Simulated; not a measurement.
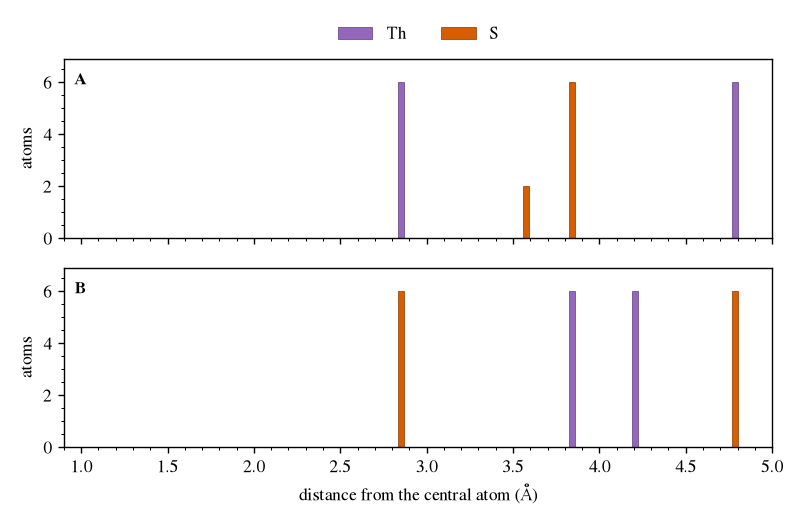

Neighbour shells computed from the structure of ThS: each bar gives the number of atoms of one element at one distance (within 0.03 Å) from a central atom. It is based on coordinates from a relaxation with DFT PBEsol, scalar-relativistic, plane waves, PAW; the starting structure was generated, so it need not be a known form of this composition.

```
a = 3.842 Å, b = 3.842 Å, c = 7.152 Å, α = 90.00°, β = 90.00°, γ = 120.00°
Th1  0.3333  0.6667  0.2500
Th2  0.6667  0.3333  0.7500
S3  0.0000  0.0000  0.0000
S4  0.0000  0.0000  0.5000
```

### Which atom of the list is the centre of each panel?

panel A: S3 (or an equivalent site: S4); panel B: Th1 (or an equivalent site: Th2).

### List the closest shells (up to six) of each central atom.

Panel A: 6 Th at 2.85 Å, 2 S at 3.58 Å, 6 S at 3.84 Å, 6 Th at 4.78 Å
Panel B: 6 S at 2.85 Å, 6 Th at 3.84 Å, 6 Th at 4.21 Å, 6 S at 4.78 Å

A run of the PBEsol elastic-constant calculation behind this (4 atoms in its input) needed 58 s on 4 threads of Arm Neoverse V2. The host was shared, so the time is rough. The program was a development build.
